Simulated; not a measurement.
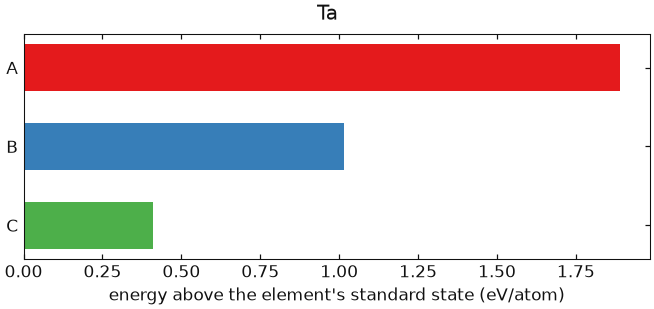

The plot gives the computed energy above the element's standard state of each starting structure type for Ta. The labels are replaced by letters. In alphabetical order the cases are: K type; alpha-gallium type; lonsdaleite type.

Computed with an electronic-structure code: a formula put on the sites of a structure type, uncorrected energy per atom over the elements' standard states (H N O F Cl as gases), plane-wave PAW DFT, cell and atoms relaxed at 0 K and 0 GPa, spin start parallel or as listed, metals to 4 meV/atom. Level: PBE, no spin polarisation.

| setting | value |
| --- | --- |
| wave cutoff | 420 eV |

The names give the starting types; a cell can relax into another structure.

Question: Which letter stands for which starting structure type?

Answer: A: lonsdaleite type (1.891 eV/atom); B: K type (1.015 eV/atom); C: alpha-gallium type (0.409 eV/atom).

Time and hardware: 3 timed runs behind this (PBE cell relaxation; inputs of 2 to 5 atoms) took 34 s to 4 min of wall time each, on one thread (processor not recorded). The program was a development build.
